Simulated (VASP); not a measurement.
**AlN: geometry relaxation**

AlN (F-43m, 2 atoms in the cell), computed with DFT, PBE, plane waves, PAW (VASP 6.6.1).

The structure was built on a prototype by a generator.

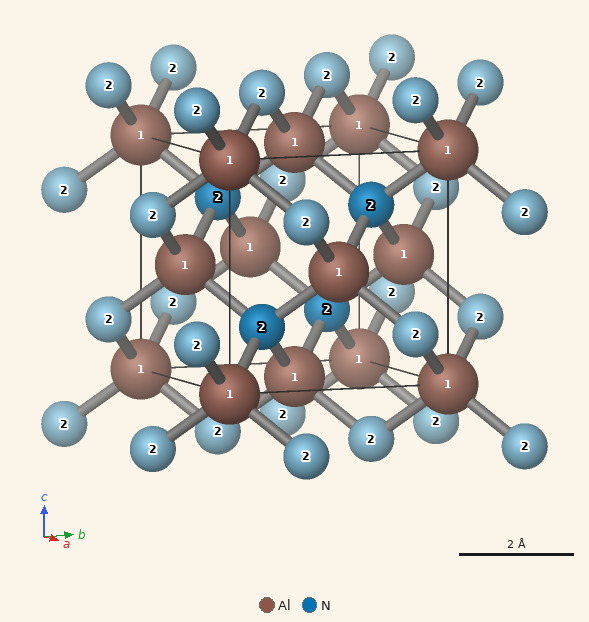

The starting structure (ball-and-stick view of the cell 4 times as large as that of the calculation, set on its symmetry axes, seen slightly off an axis; neighbours outside the cell are drawn fainter; atoms are numbered from 1 in the order of the input). Near neighbours in the crystal (not all of them lie inside the picture): Al has 4 N at 1.79 Å; N has 4 Al at 1.79 Å.

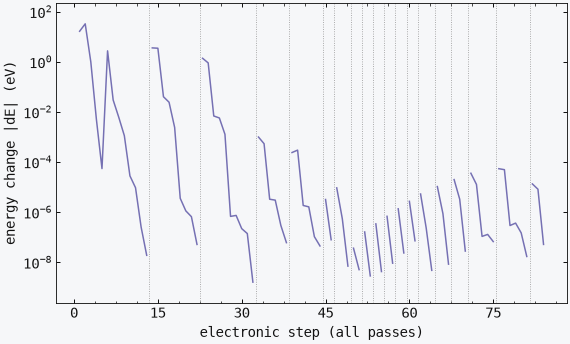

Convergence of the self-consistent field: energy change |dE| against the electronic step. Each stretch between dotted lines is the SCF of one geometry step of a relaxation. The 19 ionic steps take 2 to 13 electronic steps each. The density is held fixed in the first few steps, and dE rises again when its update begins.

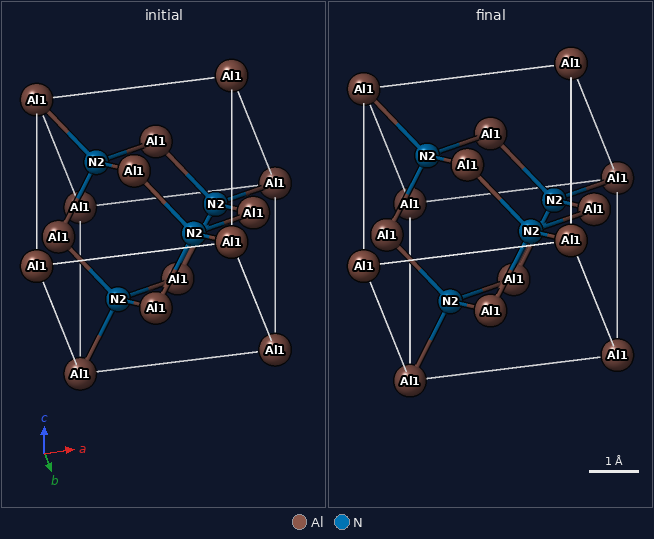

Before (left) and after (right) the relaxation, at one scale (ball-and-stick view of the cell 4 times as large as that of the calculation, set on its symmetry axes, seen at an oblique angle). The atoms keep their places relative to the cell (all moves are under 0.005 Å). The drawn cell changes as follows: a = b = c 4.137 → 4.401 Å (+6.4 %); the volume changes by +20.4 %. Distances before and after: Al1–N2 1.791 → 1.906 Å. The space group stays F-43m (No. 216). (Atoms are counted from 1 in the order of the input.)

The input that produced these results follows, with the program's output.

INCAR
```
ENCUT = 600.000000
SIGMA = 0.020000
EDIFF = 1.00e-07
EDIFFG = -5.00e-03
GGA = PE
PREC = Accurate
IBRION = 2
ISIF = 3
ISMEAR = -1
NBANDS = 11
NELM = 120
NSW = 40
LASPH = .TRUE.
LCHARG = .FALSE.
LWAVE = .FALSE.
LREAL = .FALSE.
```

KPOINTS
```
KPOINTS created by Atomic Simulation Environment
0
Gamma
10 10 10
0 0 0
```

POSCAR
```
Al N
 1.0000000000000000
     0.0000000000000000    2.0684150743999998    2.0684150743999998
     2.0684150743999998    0.0000000000000000    2.0684150743999998
     2.0684150743999998    2.0684150743999998    0.0000000000000000
 Al  N
   1   1
Cartesian
  0.0000000000000000  0.0000000000000000  0.0000000000000000
  1.0342075371999999  1.0342075371999999  1.0342075371999999
```

OSZICAR
```
N       E                     dE             d eps       ncg     rms          rms(c)
DAV:   1     0.164333586051E+02    0.16433E+02   -0.42887E+03  1042   0.698E+02
DAV:   2    -0.161072017195E+02   -0.32541E+02   -0.31262E+02  1273   0.168E+02
DAV:   3    -0.170942678272E+02   -0.98707E+00   -0.98575E+00  1279   0.269E+01
DAV:   4    -0.170992993807E+02   -0.50316E-02   -0.50310E-02  1202   0.204E+00
DAV:   5    -0.170993537354E+02   -0.54355E-04   -0.54354E-04  1262   0.207E-01    0.954E+00
DAV:   6    -0.143817313285E+02    0.27176E+01   -0.11564E+01  1280   0.191E+01    0.314E+00
DAV:   7    -0.143520333929E+02    0.29698E-01   -0.30683E-01  1205   0.388E+00    0.229E+00
DAV:   8    -0.143459543945E+02    0.60790E-02   -0.25673E-02  1163   0.161E+00    0.569E-01
DAV:   9    -0.143448364072E+02    0.11180E-02   -0.30506E-03  1247   0.360E-01    0.252E-01
DAV:  10    -0.143448642662E+02   -0.27859E-04   -0.35278E-04  1169   0.125E-01    0.268E-02
DAV:  11    -0.143448736507E+02   -0.93845E-05   -0.15087E-05  1205   0.299E-02    0.101E-02
DAV:  12    -0.143448739039E+02   -0.25322E-06   -0.34748E-07  1217   0.455E-03    0.192E-03
DAV:  13    -0.143448738851E+02    0.18830E-07   -0.30695E-07  1178   0.355E-03
   1 F= -.14344874E+02 E0= -.14344874E+02  d E =-.143449E+02
       N       E                     dE             d eps       ncg     rms          rms(c)
DAV:   1    -0.179084176248E+02   -0.35635E+01   -0.75338E+01  1157   0.543E+01    0.131E+01
DAV:   2    -0.144511185897E+02    0.34573E+01   -0.25380E+01  1133   0.249E+01    0.202E+00
DAV:   3    -0.144111071064E+02    0.40011E-01   -0.34193E-01  1094   0.448E+00    0.100E+00
DAV:   4    -0.143868995023E+02    0.24208E-01   -0.28444E-02  1193   0.104E+00    0.335E-01
DAV:   5    -0.143845147038E+02    0.23848E-02   -0.62338E-03  1214   0.403E-01    0.179E-01
DAV:   6    -0.143845182380E+02   -0.35342E-05   -0.22746E-04  1145   0.100E-01    0.278E-02
DAV:   7    -0.143845171225E+02    0.11155E-05   -0.13997E-05  1223   0.237E-02    0.168E-02
DAV:   8    -0.143845177773E+02   -0.65476E-06   -0.11211E-06  1157   0.576E-03    0.125E-03
DAV:   9    -0.143845178284E+02   -0.51107E-07   -0.60064E-08   679   0.140E-03
   2 F= -.14384518E+02 E0= -.14384518E+02  d E =-.396439E-01
       N       E                     dE             d eps       ncg     rms          rms(c)
DAV:   1    -0.157565925481E+02   -0.13721E+01   -0.21837E+01  1136   0.342E+01    0.658E+00
DAV:   2    -0.148587824754E+02    0.89781E+00   -0.41656E+00  1136   0.108E+01    0.173E+00
DAV:   3    -0.148519491427E+02    0.68333E-02   -0.13181E-01  1142   0.295E+00    0.638E-01
DAV:   4    -0.148462526017E+02    0.56965E-02   -0.45496E-03  1196   0.415E-01    0.349E-01
DAV:   5    -0.148449823815E+02    0.12702E-02   -0.12202E-03  1190   0.225E-01    0.134E-01
DAV:   6    -0.148449817091E+02    0.67238E-06   -0.14228E-05  1181   0.299E-02    0.484E-02
DAV:   7    -0.148449809739E+02    0.73514E-06   -0.91542E-06  1199   0.163E-02    0.713E-03
DAV:   8    -0.148449807556E+02    0.21836E-06   -0.12235E-07   961   0.340E-03    0.282E-03
DAV:   9    -0.148449806167E+02    0.13889E-06   -0.78292E-09   655   0.648E-04    0.144E-04
DAV:  10    -0.148449806183E+02   -0.15967E-08   -0.56525E-10   580   0.187E-04
   3 F= -.14844981E+02 E0= -.14844981E+02  d E =-.500107E+00
       N       E                     dE             d eps       ncg     rms          rms(c)
DAV:   1    -0.148459668898E+02   -0.98627E-03   -0.12677E-02  1142   0.792E-01    0.161E-01
DAV:   2    -0.148454323172E+02    0.53457E-03   -0.27557E-03  1136   0.283E-01    0.382E-02
DAV:   3    -0.148454290623E+02    0.32549E-05   -0.61835E-05  1121   0.649E-02    0.131E-02
DAV:   4    -0.148454260696E+02    0.29926E-05   -0.22717E-06  1199   0.997E-03    0.646E-03
DAV:   5    -0.148454257763E+02    0.29332E-06   -0.57912E-07  1169   0.490E-03    0.305E-03
DAV:   6    -0.148454258364E+02   -0.60120E-07   -0.77849E-09   613   0.729E-04
   4 F= -.14845426E+02 E0= -.14845426E+02  d E =-.500552E+00
       N       E                     dE             d eps       ncg     rms          rms(c)
DAV:   1    -0.148456634632E+02   -0.23769E-03   -0.70700E-03  1142   0.592E-01    0.120E-01
DAV:   2    -0.148453665537E+02    0.29691E-03   -0.15280E-03  1133   0.211E-01    0.286E-02
DAV:   3    -0.148453647180E+02    0.18357E-05   -0.34520E-05  1118   0.484E-02    0.975E-03
DAV:   4    -0.148453631042E+02    0.16138E-05   -0.12545E-06  1199   0.744E-03    0.481E-03
DAV:   5    -0.148453629999E+02    0.10434E-06   -0.32078E-07  1145   0.366E-03    0.228E-03
DAV:   6    -0.148453630443E+02   -0.44496E-07   -0.43293E-09   577   0.544E-04
   5 F= -.14845363E+02 E0= -.14845363E+02  d E =-.500489E+00
       N       E                     dE             d eps       ncg     rms          rms(c)
DAV:   1    -0.148453661768E+02   -0.31770E-05   -0.11168E-06  1136   0.758E-03    0.157E-03
DAV:   2    -0.148453660983E+02    0.78563E-07   -0.26082E-07   601   0.277E-03
   6 F= -.14845366E+02 E0= -.14845366E+02  d E =-.305393E-05
       N       E                     dE             d eps       ncg     rms          rms(c)
DAV:   1    -0.148453754275E+02   -0.92507E-05   -0.10600E-05  1148   0.227E-02    0.478E-03
DAV:   2    -0.148453748893E+02    0.53819E-06   -0.23536E-06  1118   0.829E-03    0.118E-03
DAV:   3    -0.148453748824E+02    0.69668E-08   -0.52521E-08   520   0.192E-03
   7 F= -.14845375E+02 E0= -.14845375E+02  d E =-.118380E-04
       N       E                     dE             d eps       ncg     rms          rms(c)
DAV:   1    -0.148453749255E+02   -0.36209E-07   -0.52054E-09   517   0.628E-04    0.209E-04
DAV:   2    -0.148453749205E+02    0.50429E-08   -0.67189E-10   517   0.214E-04
   8 F= -.14845375E+02 E0= -.14845375E+02  d E =-.381328E-07
       N       E                     dE             d eps       ncg     rms          rms(c)
DAV:   1    -0.148453750864E+02   -0.16090E-06   -0.34311E-09   517   0.418E-04    0.117E-04
DAV:   2    -0.148453750836E+02    0.28346E-08   -0.83920E-10   517   0.219E-04
   9 F= -.14845375E+02 E0= -.14845375E+02  d E =-.201240E-06
       N       E                     dE             d eps       ncg     rms          rms(c)
DAV:   1    -0.148453754243E+02   -0.33787E-06   -0.15505E-08   517   0.880E-04    0.185E-04
DAV:   2    -0.148453754201E+02    0.42267E-08   -0.36773E-09   517   0.434E-04
  10 F= -.14845375E+02 E0= -.14845375E+02  d E =-.537721E-06
       N       E                     dE             d eps       ncg     rms          rms(c)
DAV:   1    -0.148453761018E+02   -0.67748E-06   -0.62275E-08   517   0.177E-03    0.368E-04
DAV:   2    -0.148453760927E+02    0.91255E-08   -0.14724E-08   517   0.871E-04
  11 F= -.14845376E+02 E0= -.14845376E+02  d E =-.121031E-05
       N       E                     dE             d eps       ncg     rms          rms(c)
DAV:   1    -0.148453774525E+02   -0.13507E-05   -0.25592E-07   959   0.353E-03    0.760E-04
DAV:   2    -0.148453774292E+02    0.23326E-07   -0.56327E-08   517   0.130E-03
  12 F= -.14845377E+02 E0= -.14845377E+02  d E =-.254682E-05
       N       E                     dE             d eps       ncg     rms          rms(c)
DAV:   1    -0.148453801329E+02   -0.26804E-05   -0.10471E-06  1166   0.710E-03    0.152E-03
DAV:   2    -0.148453800616E+02    0.71295E-07   -0.22963E-07   529   0.262E-03
  13 F= -.14845380E+02 E0= -.14845380E+02  d E =-.517921E-05
       N       E                     dE             d eps       ncg     rms          rms(c)
DAV:   1    -0.148453854017E+02   -0.52689E-05   -0.41829E-06  1157   0.142E-02    0.305E-03
DAV:   2    -0.148453851667E+02    0.23503E-06   -0.94160E-07  1025   0.524E-03    0.756E-04
DAV:   3    -0.148453851620E+02    0.47252E-08   -0.21683E-08   517   0.123E-03
  14 F= -.14845385E+02 E0= -.14845385E+02  d E =-.102796E-04
       N       E                     dE             d eps       ncg     rms          rms(c)
DAV:   1    -0.148453955841E+02   -0.10417E-04   -0.17949E-05  1145   0.297E-02    0.610E-03
DAV:   2    -0.148453947205E+02    0.86366E-06   -0.39222E-06  1133   0.107E-02    0.141E-03
DAV:   3    -0.148453947121E+02    0.83336E-08   -0.85886E-08   583   0.246E-03
  15 F= -.14845395E+02 E0= -.14845395E+02  d E =-.198298E-04
       N       E                     dE             d eps       ncg     rms          rms(c)
DAV:   1    -0.148454145203E+02   -0.19800E-04   -0.71815E-05  1139   0.594E-02    0.122E-02
DAV:   2    -0.148454112612E+02    0.32590E-05   -0.15678E-05  1127   0.214E-02    0.284E-03
DAV:   3    -0.148454112335E+02    0.27708E-07   -0.35459E-07  1115   0.492E-03
  16 F= -.14845411E+02 E0= -.14845411E+02  d E =-.363512E-04
       N       E                     dE             d eps       ncg     rms          rms(c)
DAV:   1    -0.148454467278E+02   -0.35467E-04   -0.28793E-04  1145   0.119E-01    0.244E-02
DAV:   2    -0.148454340596E+02    0.12668E-04   -0.62801E-05  1133   0.428E-02    0.576E-03
DAV:   3    -0.148454339527E+02    0.10689E-06   -0.14165E-06  1121   0.982E-03    0.213E-03
DAV:   4    -0.148454338243E+02    0.12837E-06   -0.54344E-08   610   0.159E-03    0.102E-03
DAV:   5    -0.148454337580E+02    0.66360E-07   -0.13814E-08   529   0.803E-04
  17 F= -.14845434E+02 E0= -.14845434E+02  d E =-.588756E-04
       N       E                     dE             d eps       ncg     rms          rms(c)
DAV:   1    -0.148454876056E+02   -0.53781E-04   -0.11453E-03  1142   0.238E-01    0.485E-02
DAV:   2    -0.148454383738E+02    0.49232E-04   -0.24955E-04  1133   0.852E-02    0.113E-02
DAV:   3    -0.148454380835E+02    0.29029E-06   -0.55524E-06  1118   0.194E-02    0.392E-03
DAV:   4    -0.148454377204E+02    0.36306E-06   -0.19721E-07   854   0.299E-03    0.189E-03
DAV:   5    -0.148454375726E+02    0.14784E-06   -0.49592E-08   583   0.151E-03    0.806E-04
DAV:   6    -0.148454375557E+02    0.16875E-07   -0.36314E-09   520   0.473E-04
  18 F= -.14845438E+02 E0= -.14845438E+02  d E =-.626733E-04
       N       E                     dE             d eps       ncg     rms          rms(c)
DAV:   1    -0.148454508584E+02   -0.13286E-04   -0.19892E-04  1139   0.992E-02    0.203E-02
DAV:   2    -0.148454426967E+02    0.81617E-05   -0.43493E-05  1130   0.356E-02    0.488E-03
DAV:   3    -0.148454426455E+02    0.51186E-07   -0.96862E-07  1112   0.813E-03
  19 F= -.14845443E+02 E0= -.14845443E+02  d E =-.677632E-04
```

Parts of OUTCAR
```
k-points           NKPTS =     47   k-points in BZ     NKDIM =     47   number of bands    NBANDS=     11

   NELECT =       8.0000    total number of electrons

   dimension x,y,z NGX =    24 NGY =   24 NGZ =   24
   dimension x,y,z NGXF=    48 NGYF=   48 NGZF=   48

  energy-cutoff  :      600.00
  volume of cell :       21.31
      direct lattice vectors                 reciprocal lattice vectors
    -0.000000000  2.200558831  2.200558831    -0.227215011  0.227215011  0.227215011
     2.200558831  0.000000000  2.200558831     0.227215011 -0.227215011  0.227215011
     2.200558831  2.200558831  0.000000000     0.227215011  0.227215011 -0.227215011

 k-points in reciprocal lattice and weights: KPOINTS created by Atomic Simulation Env
   0.00000000  0.00000000  0.00000000       0.001
   0.10000000  0.00000000  0.00000000       0.008
   0.20000000  0.00000000  0.00000000       0.008
   0.30000000  0.00000000  0.00000000       0.008
   0.40000000  0.00000000  0.00000000       0.008
   0.50000000  0.00000000  0.00000000       0.004
   0.10000000  0.10000000  0.00000000       0.006
   0.20000000  0.10000000  0.00000000       0.024
   0.30000000  0.10000000  0.00000000       0.024
   0.40000000  0.10000000  0.00000000       0.024
   0.50000000  0.10000000  0.00000000       0.024
  -0.40000000  0.10000000  0.00000000       0.024
  -0.30000000  0.10000000  0.00000000       0.024
  -0.20000000  0.10000000  0.00000000       0.024
  -0.10000000  0.10000000  0.00000000       0.012
   0.20000000  0.20000000  0.00000000       0.006
   0.30000000  0.20000000  0.00000000       0.024
   0.40000000  0.20000000  0.00000000       0.024
   0.50000000  0.20000000  0.00000000       0.024
  -0.40000000  0.20000000  0.00000000       0.024
  -0.30000000  0.20000000  0.00000000       0.024
  -0.20000000  0.20000000  0.00000000       0.012
   0.30000000  0.30000000  0.00000000       0.006
   0.40000000  0.30000000  0.00000000       0.024
   0.50000000  0.30000000  0.00000000       0.024
  -0.40000000  0.30000000  0.00000000       0.024
  -0.30000000  0.30000000  0.00000000       0.012
   0.40000000  0.40000000  0.00000000       0.006
   0.50000000  0.40000000  0.00000000       0.024
  -0.40000000  0.40000000  0.00000000       0.012
   0.50000000  0.50000000  0.00000000       0.003
   0.30000000  0.20000000  0.10000000       0.024
   0.40000000  0.20000000  0.10000000       0.048
   0.50000000  0.20000000  0.10000000       0.048
  -0.40000000  0.20000000  0.10000000       0.024
   0.40000000  0.30000000  0.10000000       0.024
   0.50000000  0.30000000  0.10000000       0.048
  -0.40000000  0.30000000  0.10000000       0.048
  -0.30000000  0.30000000  0.10000000       0.048
  -0.20000000  0.30000000  0.10000000       0.024
   0.50000000  0.40000000  0.10000000       0.024
  -0.40000000  0.40000000  0.10000000       0.048
  -0.30000000  0.40000000  0.10000000       0.024
  -0.40000000  0.50000000  0.10000000       0.012
  -0.40000000  0.40000000  0.20000000       0.024
  -0.30000000  0.40000000  0.20000000       0.024
  -0.30000000  0.50000000  0.20000000       0.012

 E-fermi :   6.2216

 k-point     1 :       0.0000    0.0000    0.0000
  band No.  band energies     occupation
      1      -9.0931      2.00000
      2       5.7577      2.00000
      3       5.7577      2.00000
      4       5.7577      2.00000
      5       9.7545      0.00000
      6      18.0954      0.00000
      7      18.0954      0.00000
      8      18.0954      0.00000
      9      23.2655      0.00000
     10      23.2655      0.00000
     11      24.6236      0.00000

 k-point     2 :       0.1000    0.0000    0.0000
  band No.  band energies     occupation
      1      -8.9503      2.00000
      2       4.9467      2.00000
      3       5.7064      2.00000
      4       5.7064      2.00000
      5      10.4214      0.00000
      6      17.7081      0.00000
      7      18.2265      0.00000
      8      18.2265      0.00000
      9      22.0266      0.00000
     10      22.0266      0.00000
     11      23.8457      0.00000

 k-point     3 :       0.2000    0.0000    0.0000
  band No.  band energies     occupation
      1      -8.5453      2.00000
      2       3.3614      2.00000
      3       5.5783      2.00000
      4       5.5783      2.00000
      5      11.5464      0.00000
      6      16.9152      0.00000
      7      18.1750      0.00000
      8      18.1750      0.00000
      9      21.4869      0.00000
     10      21.4869      0.00000
     11      22.9696      0.00000

 k-point     4 :       0.3000    0.0000    0.0000
  band No.  band energies     occupation
      1      -7.9588      2.00000
      2       1.7468      2.00000
      3       5.4316      2.00000
      4       5.4316      2.00000
      5      12.3874      0.00000
      6      16.1751      0.00000
      7      17.5527      0.00000
      8      17.5527      0.00000
      9      22.4998      0.00000
     10      22.4998      0.00000
     11      22.7529      0.00000

 k-point     5 :       0.4000    0.0000    0.0000
  band No.  band energies     occupation
      1      -7.3749      2.00000
      2       0.4933      2.00000
      3       5.3211      2.00000
      4       5.3211      2.00000
      5      12.8116      0.00000
      6      15.6597      0.00000
      7      16.9752      0.00000
      8      16.9752      0.00000
      9      23.1407      0.00000
     10      24.2844      0.00000
     11      24.2844      0.00000

 [... the levels of 41 k-points are left out ...]

 k-point    47 :      -0.3000    0.5000    0.2000
  band No.  band energies     occupation
      1      -6.4488      2.00000
      2       1.7311      2.00000
      3       2.7161      2.00000
      4       3.1827      2.00000
      5      11.4296      0.00000
      6      16.4550      0.00000
      7      17.9146      0.00000
      8      18.1112      0.00000
      9      22.3647      0.00000
     10      24.9859      0.00000
     11      30.1081      0.00000

  Total        0.0000637      0.0000637      0.0000637      0.0000000      0.0000000      0.0000000
  in kB        0.0047901      0.0047901      0.0047901      0.0000000      0.0000000      0.0000000
  external PRESSURE =       0.0047901 kB  Pullay stress =       0.0000000 kB

 POSITION                                       TOTAL-FORCE (eV/Angst)
 -----------------------------------------------------------------------------------
      0.00000      0.00000      0.00000        -0.000000      0.000000      0.000000
      1.10028      1.10028      1.10028         0.000000     -0.000000     -0.000000
 -----------------------------------------------------------------------------------
    total drift:                                0.000000      0.000000     -0.000000

  FREE ENERGIE OF THE ION-ELECTRON SYSTEM (eV)
  ---------------------------------------------------
  free  energy   TOTEN  =       -14.8454426455 eV

  energy  without entropy=      -14.8454426455  energy(sigma->0) =      -14.84544265
```

CONTCAR
```
Al N
   1.00000000000000
    -0.0000000000000000    2.2005588309161546    2.2005588309161546
     2.2005588309161546    0.0000000000000000    2.2005588309161546
     2.2005588309161546    2.2005588309161546    0.0000000000000000
  Al              N
     1     1
Direct
     0.0000000000000000    0.0000000000000000    0.0000000000000000
     0.2500000000000000    0.2500000000000000    0.2500000000000000

  0.00000000E+00  0.00000000E+00  0.00000000E+00
  0.00000000E+00  0.00000000E+00  0.00000000E+00
```

Summary

- outcome: converged
- space group (tolerance 0.01 Å): F-43m (216)
- electrons treated: 8
- free energy: −14.8454 eV
- Fermi energy: 6.222 eV
- pressure: 0.00 GPa
- final volume: 21.31 Å³
- largest force (length of the vector) at the end: under 0.001 eV/Å
- final cell: a = 3.112 Å, b = 3.112 Å, c = 3.112 Å, α = 60.00°, β = 60.00°, γ = 60.00°

The volume changed by more than 5 % on the plane waves of the start, so the result carries a basis error; a second relaxation from the end is advised.
